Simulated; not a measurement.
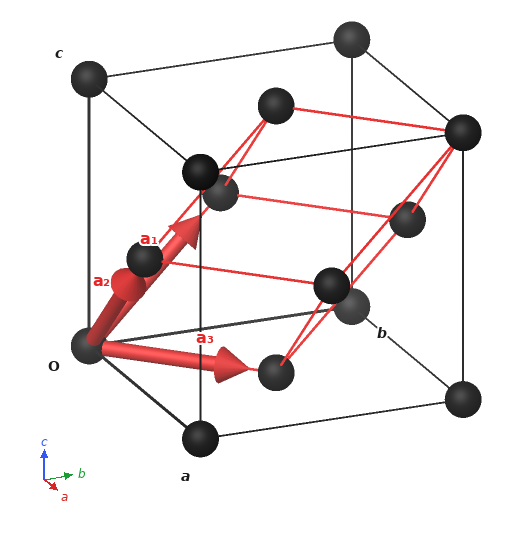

For C, the end point of a relaxation with the program, DFT, revPBE, plane waves (420 eV) with PAW, scalar-relativistic; the starting structure was generated, so it need not be a known form of this composition: the conventional cell (thin) and a primitive cell (coloured, vectors a₁, a₂, a₃), with the lattice points alone. The drawing is computed from the coordinates (standard cell, symmetry found to 0.002 Å).

a = 3.099 Å, b = 3.099 Å, c = 3.099 Å, α = 90.00°, β = 90.00°, γ = 90.00°.

Q: What is the centring, and how are the primitive vectors built?

A: F, face-centred cubic, with lattice points at (0, 0, 0), (1/2, 1/2, 0), (1/2, 0, 1/2), (0, 1/2, 1/2). a₁ = 1/2 b + 1/2 c; a₂ = 1/2 a + 1/2 c; a₃ = 1/2 a + 1/2 b.

Q: Give the primitive cell's size and content.

A: Edges 2.191, 2.191, 2.191 Å; angles 60.00°, 60.00°, 60.00°; volume 7.44 Å³, 1/4 of the conventional cell; 1 of its 4 atoms.

Cost: the revPBE relaxation behind this took 3.2 s (wall time) on 2 threads of Arm Neoverse V2. The host was shared with other jobs. The program was a development build.
